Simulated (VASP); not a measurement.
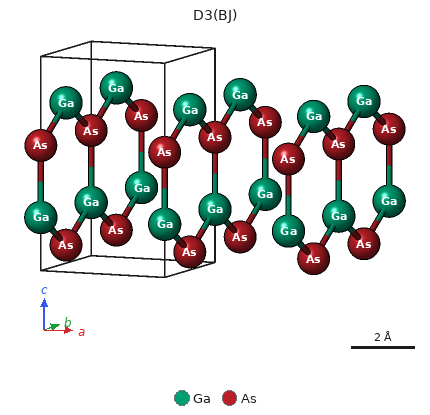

Solid GaAs (a generated structure, set up in Amm2), relaxed (cell and atoms) with several dispersion corrections. The picture shows the result with D3(BJ). The picture is a ball-and-stick view of the conventional cell (2 times the calculation's cell), repeated 2 × 2 × 1 with one cell outlined, seen slightly off an axis. Lengths and directions refer to the drawn axes.

Computed with VASP 6.6.1: PBE, VASP PAW PBE potentials, recommended. Set-up: plane-wave cutoff 600 eV; k-point mesh 5 × 8 × 8; occupations fermi-dirac; smearing width 0.05 eV; no spin polarisation.

```
dispersion correction  volume (Å³/atom)  a (Å)  b (Å)  c (Å)
               D3(BJ)            31.023  4.341  4.107  6.960
                 none                 ?      ?      ?      ?
                   D2            30.086  4.243  4.090  6.933
                   D4            30.184  4.240  4.099  6.947
                   TS            30.683  4.270  4.117  6.981
                   D3            31.678  4.410  4.122  6.970
```

Question: Fill in the missing row.

Answer: With none the volume is the largest of the series, above D3 (31.678). The calculation gives 38.045 Å³/atom (a = 5.258 Å, b = 4.142 Å, c = 6.988 Å). In order of volume: D2 < D4 < TS < D3(BJ) < D3 < none; the spread is 26.5 %.

Time and hardware: 6 timed runs behind this (inputs of 2 atoms) took 7.1 to 9.8 min of wall time each (median 8.7 min), on one MPI rank of Intel Xeon 6975P-C (Granite Rapids). For example: PBE+D4 cell relaxation, 7.6 min; PBE+D3(BJ) cell relaxation, 8.3 min; PBE+D2 cell relaxation, 9.1 min; PBE cell relaxation, 9.6 min; PBE+D3 cell relaxation, 9.8 min. This isn't a like-for-like benchmark. The hosts were shared with other jobs.
